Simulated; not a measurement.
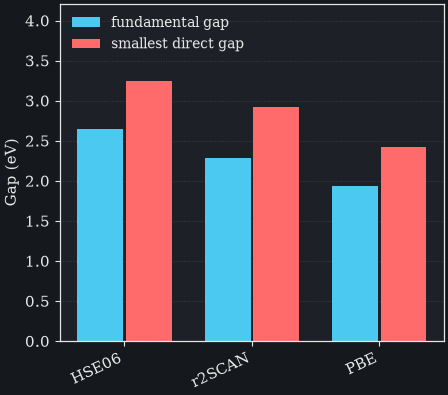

Gaps of AlP, space group Cmc2_1 (No. 36), 4 atoms in the cell, wurtzite type, uniaxial (x) strain −0.3%, at several levels of theory on one cell (plane waves and PAW; edges over the mesh and the special points).

How does the gap depend on the level, and does its kind change?

In rising order: PBE 1.93 eV, r2SCAN 2.28 eV and HSE06 2.65 eV. It is indirect at every level.

Cost: 3 timed runs behind this (inputs of 4 atoms) took 5.3 to 55 s of wall time each, on 4 threads (processor not recorded). The program was a development build.
